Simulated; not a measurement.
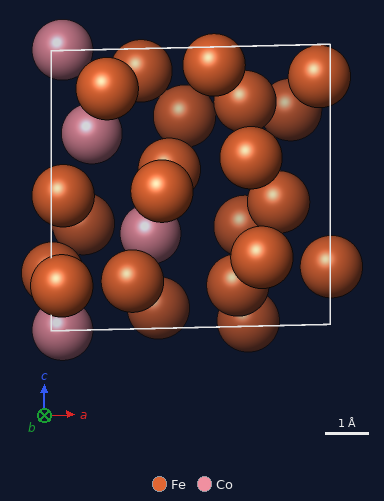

Starting frame of a dynamics run of an amorphous cell of composition Fe₇Co (24 atoms in the cell). It starts from the last geometry of an earlier run, with fresh velocities. Style: spheres-only. Shown: the simulation cell, along the b axis.

Method: DFT PBEsol, scalar-relativistic, plane waves, PAW.

Input
```yaml
crystal:
  lattice:
    - [6.57111, -0.225053, 0.087582]
    - [-0.225053, 6.296561, -0.202019]
    - [0.087582, -0.202019, 6.599873]
  atoms:
    - { symbol: Fe, position: [0.9615434165, 0.2917056012, 0.8857515228] }
    - { symbol: Fe, position: [0.7162586351, 0.1908967861, 0.6016377744] }
    - { symbol: Fe, position: [0.8152060481, 0.4983203147, 0.4413644787] }
    - { symbol: Fe, position: [0.3216086443, 0.4692679476, 0.9207992375] }
    - { symbol: Fe, position: [0.3839470918, 0.8535896552, 0.0731066751] }
    - { symbol: Fe, position: [0.4231629335, 0.388891978, 0.5669594085] }
    - { symbol: Fe, position: [0.0372452817, 0.037445297, 0.1598884636] }
    - { symbol: Fe, position: [0.3967098164, 0.0179150664, 0.4897184702] }
    - { symbol: Fe, position: [0.858305079, 0.9447490698, 0.7697842388] }
    - { symbol: Fe, position: [0.2001205308, 0.0644624619, 0.8600413917] }
    - { symbol: Fe, position: [0.1147967764, 0.810214709, 0.3802052671] }
    - { symbol: Fe, position: [0.6945517244, 0.5291353767, 0.8022035702] }
    - { symbol: Fe, position: [0.5837099024, 0.1925731422, 0.9358617789] }
    - { symbol: Fe, position: [0.0045861931, 0.4403077371, 0.2059718297] }
    - { symbol: Fe, position: [0.6946622808, 0.8233169729, 0.3567187417] }
    - { symbol: Fe, position: [0.0422745244, 0.2208785484, 0.4813973557] }
    - { symbol: Fe, position: [0.2908298979, 0.2793643329, 0.1709155328] }
    - { symbol: Fe, position: [0.4776506901, 0.7855024998, 0.7554479769] }
    - { symbol: Fe, position: [0.6688982016, 0.5716628457, 0.1484998309] }
    - { symbol: Fe, position: [0.7063850229, 0.8680569975, 0.0194388919] }
    - { symbol: Fe, position: [0.7553254404, 0.1708892741, 0.2449948263] }
    - { symbol: Co, position: [0.0399864894, 0.6747544154, 0.0024762339] }
    - { symbol: Co, position: [0.1450803406, 0.6082338082, 0.7013491289] }
    - { symbol: Co, position: [0.355682615, 0.6312017568, 0.3389773617] }
  symmetry: { detect: false }
basis:
  ecutwfc: 420
  xc_grid: 1
kpoints:
  mp_grid: { grid: [1, 1, 1], shift: [0.25, 0.25, 0.25] }
hamiltonian:
  xc: pbesol
scf:
  occupations: { method: fermi_dirac, width: 0.0922 }
  lower_state_search: "off"
  convergence: { dr2_threshold: 1.0e-05 }
output:
  forces: true
  stress: true
md:
  timestep: 3.0
  n_steps: 22
  ensemble: nvt_langevin
  friction: 0.015
  temperature: 1070.0
  initial_velocities: maxwell_boltzmann
  seed: 40572
```

Launched with:
```bash
dft run input.yaml --threads 2 --pin off --max-ram 5120MiB --backend cpu --events-out ev --progress --plain --runs-dir out
```

What does the trajectory do?

The mean temperature in the second half is 1303 K (standard deviation 179 K). The temperature is still falling (1456 K in the second quarter, 1126 K in the last), so the run isn't equilibrated. The potential energy in the second half lies on average 115 meV per atom below the first frame. The mean pressure there is −13.9 GPa. Root-mean-square distances from the starting positions over the second half, with the common drift of all atoms taken out: Fe 0.31 Å, Co 0.27 Å. The run lasts only 66 fs, too short to tell vibration from diffusion.

Along the run:

```csv
time (fs),potential energy (meV/atom),T (K),p (GPa)
0.0,0.0,1025,-7.3
6.0,1.7,979,-7.0
12.0,-13.3,1260,-7.4
18.0,-36.5,1268,-8.7
24.0,-64.5,1528,-10.2
30.0,-86.8,1648,-11.7
36.0,-103.7,1477,-13.2
42.0,-114.4,1465,-13.8
48.0,-118.2,1360,-14.0
54.0,-120.8,1282,-14.2
60.0,-119.0,1155,-14.3
66.0,-119.2,1094,-14.5
```

The paths of the atoms:

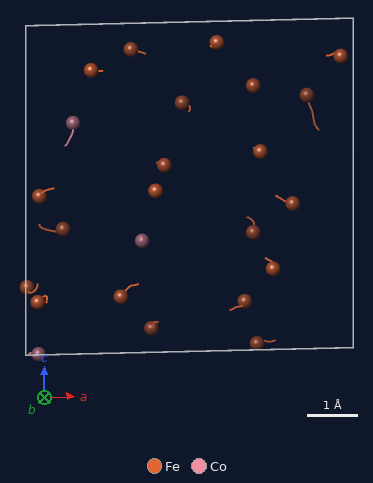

Limits of the set-up: the k-point mesh may be coarse for a cell with partly filled bands; the periodic images lie only 6.3 Å apart, so the values are limited by the cell's size; an element that often carries a moment was run without spin polarisation.

The run took 5.9 min on 2 threads of AMD EPYC (Zen 3), on a shared host, peak memory 0.69 GiB.
